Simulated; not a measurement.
Geometry relaxation, with input and output: C

C (P4/mmm, 1 atom in the cell), computed with DFT PBE, scalar-relativistic, plane waves, PAW, no spin polarisation.

The structure was made by a generator, so it may or may not be a known phase.

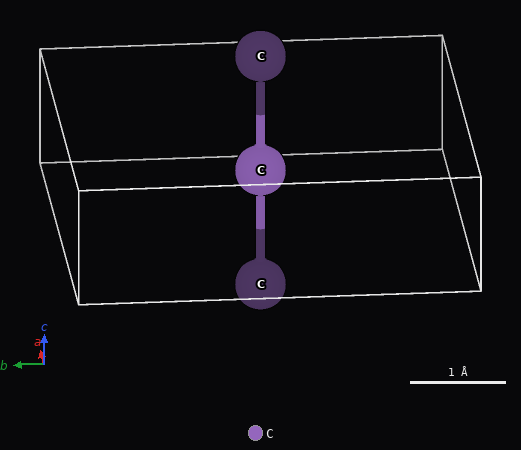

Figure 1. The starting structure (ball-and-stick view of the cell of the calculation, seen at an oblique angle; neighbours outside the cell are drawn fainter).

Results in brief

- outcome: converged
- space group (tolerance 0.01 Å): P4/mmm (123)
- electrons treated: 4
- free energy: −249.9734 eV
- Fermi energy: −0.847 eV
- gap on the k-point mesh: none (metallic)
- pressure: 0.02 GPa
- final volume: 23.22 Å³
- largest force (length of the vector) at the end: under 0.001 eV/Å
- final cell: a = 4.255 Å, b = 4.255 Å, c = 1.282 Å, α = 90.00°, β = 90.00°, γ = 90.00°
- hardware: 1 thread of Intel Xeon (Sapphire Rapids), 64 GiB of memory available, shared host
- wall time: 28 s (CPU time 15 s; the host was busy)
- peak memory: 0.57 GiB

The input
```yaml
crystal:
  lattice:
    - [4.255174361, 0.0, 0.0]
    - [0.0, 4.255174361, 0.0]
    - [0.0, 0.0, 1.2822865289]
  atoms:
    - { symbol: C, position: [0.5, 0.5, 0.5] }
basis:
  ecutwfc: 420
kpoints:
  mp_grid: { grid: [14, 14, 42] }
hamiltonian:
  xc: pbe
scf:
  occupations: { method: gaussian, width: 0.1 }
output:
  forces: true
  stress: true
  eigenvalues: true
relax:
  adjacent_minimum: "off"
  f_tol: 0.01
  max_steps: 80
  cell: { stress_tol: 0.05 }
```

Run as:
```bash
dft run input.yaml --threads 1 --pin off --max-ram 2048MiB --backend cpu --events-out ev --progress --plain --runs-dir out
```

Log
```
Engine: dft, x86_64-unknown-linux-gnu
Pseudopotentials: kind: paw
Pseudopotential: C, paw, valence charge 4, recommended cutoff 420 eV (normal), C.paw
Functional definition: PBE
  parameter kappa = 0.804
  parameter beta = 0.06672455060314922
  exchange = pbe_x(kappa = kappa, mu = beta*pi^2/3)
  correlation = pbe_c(beta = beta)
Crystal: 1 atoms, lattice volume = 23.218 Å³
Basis set: ecut = 420 eV, 445 PW (Γ), exchange–correlation on 60×60×18 points (8 copies of the dense FFT grid, shifted against one another)
Bands: 6, of which v1, the nominal top of the filled ones, is band 2 counted from 1 (1 counted from 0)
Symmetry: 16 space group operations
Space group: P4/mmm (ITA 123), of the structure as read, at distance tolerance 2.9e-5 Å
k-points: 792 of 8232
Non-local potential: C, projectors of the file, l = 0: 2, l = 1: 2, l = 2: 1
PAW form: soft (Blöchl's): semilocal exchange-correlation on the pseudo side does not see the compensation charge
PAW one-centre angular grid: C, 110 points (default); XC on 64 Gauss nodes
Initial density: superposition of atomic densities (neutral atoms: chi_scale 0, normalization atom), corrected by the library's trained network
Initial wavefunctions: pseudopotential atomic-orbital guess
Functional: x = pbe(κ = 0.804, μ = 0.2195149727645171), c = pbe(β = 0.06672455060314922)
SCF iter   1: F=—  HF=-249.971936 eV  |F-HF|=—  |Δ(HF+E_count)|=         —  Δρ=5.30e-3  dr2=2.32e-3  ethr=1.77e-3  ⟨swp⟩=4.4  Hψ=38967  notcnv=0
preconditioner: auto → none  [insulator: Δε(μ)=0.603 eV  Ē_g=19.384 eV  σ=0.100 eV  W_gap=1.00  n_scr=4 (ndim 8)  ℏωp=15.4 eV  f_vac=0.389  D(μ)=0.00/eV (n_scr^D=0)  ε∞_Penn≈1.6]
SCF iter   2: F=—  HF=-249.973186 eV  |F-HF|=—  |Δ(HF+E_count)|=   1.25e-3  Δρ=2.64e-3  dr2=5.78e-4  ethr=5.80e-5  ⟨swp⟩=2.0  Hψ=12774  notcnv=0  defer=201
SCF iter   3: F=—  HF=-249.973411 eV  |F-HF|=—  |Δ(HF+E_count)|=   2.25e-4  Δρ=1.04e-4  dr2=8.79e-7  ethr=1.44e-5  ⟨swp⟩=1.9  Hψ=5520  notcnv=0  defer=201
SCF iter   4: F=—  HF=-249.973415 eV  |F-HF|=—  |Δ(HF+E_count)|=   4.34e-6  Δρ=1.76e-5  dr2=2.96e-8  ethr=2.20e-8  ⟨swp⟩=2.2  Hψ=6164  notcnv=0  defer=201
iter 5 did not close the SCF: its close was put off for the readings that it lacked (scf_convergence_deferred on its scf_iter line)
SCF iter   5: F=-249.973415 eV  HF=-249.973415 eV  |F-HF|=9.73e-10  |Δ(HF+E_count)|=   1.65e-8  Δρ=5.31e-6  dr2=3.37e-9  ethr=7.41e-10  ⟨swp⟩=2.3  Hψ=5937  notcnv=0  defer=201
SCF iter   6: F=-249.973415 eV  HF=-249.973415 eV  |F-HF|=6.08e-12  |Δ(HF+E_count)|=  1.17e-10  Δρ=1.07e-6  dr2=7.58e-11  ethr=8.44e-11  ⟨swp⟩=2.9  Hψ=17898  notcnv=0
SCF 1 converged in 6 iterations: F = -249.973415 eV  dr2 = 7.58e-11
  greatest PAW one-centre occupation: 0.693 electrons in one spin orbital (limit 2), on the C atom at site 0 (counted from 0), in its partial waves of l = 0
relax step   1: F+E_penalty+E_count = -249.97341497 eV  Δ(F+E_penalty+E_count) = +0.000e0 eV  max|allowed force component| = 0.000e0 eV/Å  Δτ_max = 0.0000 Å  P = +0.018 GPa  Ω = 23.218 Å³  (6 SCF iters, dr2 threshold 1.00e-7 eV, accepted)
Initial density: handed on by an earlier stage of this run
Initial wavefunctions: pseudopotential atomic-orbital guess (no wavefunctions were taken with the density)
iter 1 solved again at ethr=1.51e-7 eV; its pass at ethr=3.10e-3 eV (dr2=6.06e-6 eV) is discarded
SCF iter   1: F=—  HF=-249.973411 eV  |F-HF|=—  |Δ(HF+E_count)|=         —  Δρ=2.54e-6  dr2=1.21e-9  ethr=1.51e-7  ⟨swp⟩=3.0  Hψ=52988  notcnv=0
eigensolver tolerance schedule: the retry pair's looser diagonalisation over-reported the residual by 5026.12 of it (diagonalisation noise at 0.33 of the residual, at the tolerance the schedule requests for it); recorded, not acted on — ethr = c·dr2/N_el stays at c = 1.0e-1
preconditioner: auto → none  [insulator: Δε(μ)=0.604 eV  Ē_g=19.402 eV  σ=0.100 eV  W_gap=1.00  n_scr=4 (ndim 8)  ℏωp=15.4 eV  f_vac=0.377  D(μ)=0.00/eV (n_scr^D=0)  ε∞_Penn≈1.6]
SCF iter   2: F=—  HF=-249.973415 eV  |F-HF|=—  |Δ(HF+E_count)|=   3.93e-6  Δρ=1.35e-6  dr2=7.28e-10  ethr=3.01e-11  ⟨swp⟩=3.0  Hψ=7720  notcnv=0
SCF iter   3: F=—  HF=-249.973415 eV  |F-HF|=—  |Δ(HF+E_count)|=   1.17e-9  Δρ=8.18e-7  dr2=2.41e-10  ethr=1.82e-11  ⟨swp⟩=1.5  Hψ=5533  notcnv=0
SCF iter   4: F=—  HF=-249.973415 eV  |F-HF|=—  |Δ(HF+E_count)|=   1.04e-9  Δρ=2.42e-7  dr2=1.63e-11  ethr=6.03e-12  ⟨swp⟩=1.8  Hψ=5803  notcnv=0
SCF iter   5: F=-249.973415 eV  HF=-249.973415 eV  |F-HF|=2.44e-11  |Δ(HF+E_count)|=  1.36e-10  Δρ=1.04e-7  dr2=3.32e-12  ethr=1.00e-12  ⟨swp⟩=5.1  Hψ=14113  notcnv=0
SCF 2 converged in 5 iterations: F = -249.973415 eV  dr2 = 3.32e-12
relax step   2: F+E_penalty+E_count = -249.97341497 eV  Δ(F+E_penalty+E_count) = -9.294e-12 eV  max|allowed force component| = 0.000e0 eV/Å  Δτ_max = 0.0000 Å  P = +0.018 GPa  Ω = 23.218 Å³  stress off target by 4.36e-2 GPa  SCF on the basis re-selected at this cell (its energy is not comparable with the rows above)  (5 SCF iters)
```

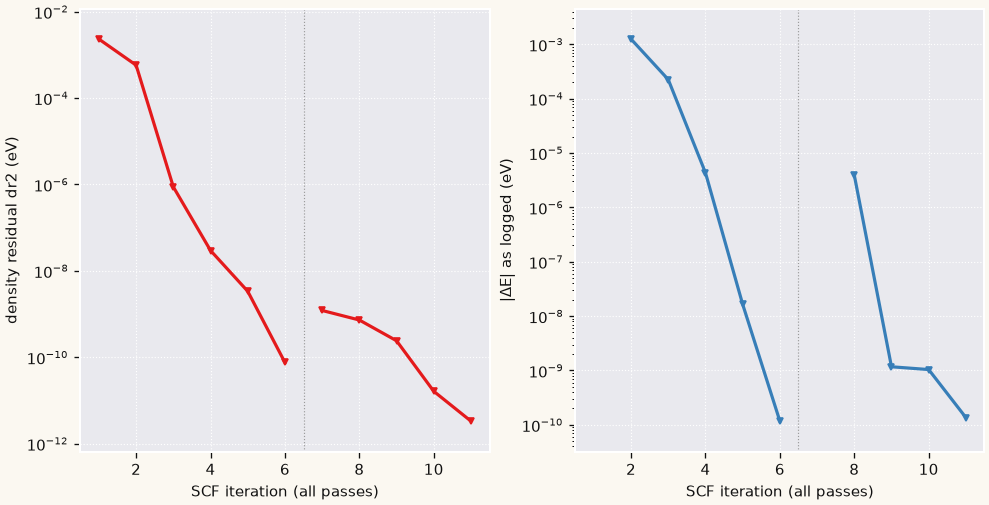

Figure 2. Convergence of the self-consistent field: density residual dr2 and size of the energy change against the SCF iteration. The dotted lines part the SCF passes of the relaxation: geometry steps, rejected trials and re-solves on a re-selected basis. The passes take 6 and 5 iterations.

```
basis re-selected at this cell: Δ(F+E_penalty+E_count) = -9.294e-12 eV, ΔP = -0.000 GPa vs the last step (what re-selecting the basis moved, of the pressure what is left beyond the Pulay correction that the steps carried, after the strain that the cell walked since its last selection, with what the two solves' SCF thresholds leave and, on support functions, any second-order correction that the steps lacked; it is no measure of the basis error at this ecutwfc). This SCF's stress stands 4.36e-2 GPa from its target on what of the cell is left free (relax.cell.stress_tol is 5.00e-2 GPa) and its largest allowed force component is 0.00e0 eV/Å (relax.f_tol is 1.00e-2 eV/Å): within both
SCF converged after 5 iterations
Free energy (F): -249.973415 eV
Harris-Foulkes:  -249.973415 eV  (|F-HF|=2.44e-11)
Internal energy: -249.973415 eV  (E = F + TS)
E sigma→0 (E₀):  -249.973415 eV
Entropy (-TS):   -0.000000 eV (-0.000 meV/atom)
Fermi energy:    -0.847493 eV
--- Per-component energies (eV) ---
  E_band       = -36.485481
  E_kinetic    = 88.443032
  E_local      = -270.519449  (includes V_loc(G=0)·N_el)
  E_nonlocal   = 27.915402
  E_hartree    = 91.062059
  E_xc         = -46.671251
  E_vxc        = -57.564105  (∫ρ·V_xc dr)
  E_paw        = -99.421836  (= ΣΔE_a)
  E_vpaw       = -6.884516  (= ΣTr[D̂ρ^β])
  E_aug_tail   = 0.000008  (compensation charges beyond the density's cutoff)
  E_ewald      = -40.781381
  E_smearing   = -0.000000  (= −TS)
  E_closure    = 0.000000  (closes the sum)
  Σ components = -249.973415   (vs F -249.973415, Δ=0.00e0)
--- Forces (eV/Å), atoms counted from 1 ---
  atom   1  C     -0.00000000    -0.00000000    -0.00000000
  max |Σ_I F_I| component: 7.89e-30 eV/Å
--- Stress (GPa, compression-positive) ---
        0.043606       0.000000       0.000000
        0.000000       0.043606       0.000000
        0.000000       0.000000      -0.033146
  P = ⅓ Tr σ = 0.0180 GPa (0.180 kbar)
--- Band table (eV; the first three rows and the last of 792) ---
  k-point 0: bands = ["-17.1536", "-6.0069", "-6.0069", "2.9138", "7.2810", "11.8518"]
  k-point 1: bands = ["-17.1241", "-5.9581", "-5.9581", "2.9597", "7.3328", "11.9025"]
  k-point 2: bands = ["-17.0356", "-5.8113", "-5.8113", "3.0971", "7.4882", "12.0548"]
  k-point 791: bands = ["-9.9196", "7.7934", "10.2500", "10.2500", "21.5696", "21.5696"]
--- Relaxed structure (1 steps of the walk, 1 accepted, 1 SCFs on fresh bases) ---
  F+E_penalty+E_count = -249.97341497 eV   max|allowed force component| = 0.000e0 eV/Å   (the final SCF, on the basis selected at the relaxed cell)
  cell:  # Å, volume = 23.2177 Å³
    - [4.255174361, 0.0, 0.0]
    - [0.0, 4.255174361, 0.0]
    - [0.0, 0.0, 1.2822865289]
  atoms:
    - { symbol: C, position: [0.5, 0.5, 0.5000000000000001] }
```

Trajectory as extended XYZ (Å, eV, eV/Å), 2 frames, from step=1 to step=2
```
1
Lattice="4.2552 0.0000 0.0000 0.0000 4.2552 0.0000 0.0000 0.0000 1.2823" Properties=species:S:1:pos:R:3:forces:R:3 step=1 energy=-249.97341 pressure_GPa=0.02
C     2.1276    2.1276    0.6411    0.0000   0.0000   0.0000
1
Lattice="4.2552 0.0000 0.0000 0.0000 4.2552 0.0000 0.0000 0.0000 1.2823" Properties=species:S:1:pos:R:3:forces:R:3 step=2 energy=-249.97341 pressure_GPa=0.02
C     2.1276    2.1276    0.6411    0.0000   0.0000   0.0000
```

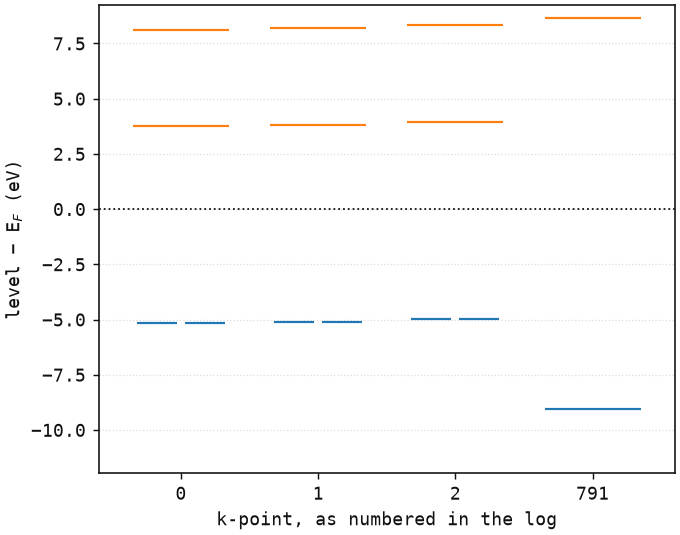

Figure 3. Kohn–Sham levels near the Fermi level (dotted) at the few k-points that the log prints; levels within 0.02 eV of each other stand side by side. The system is metallic on the full mesh.
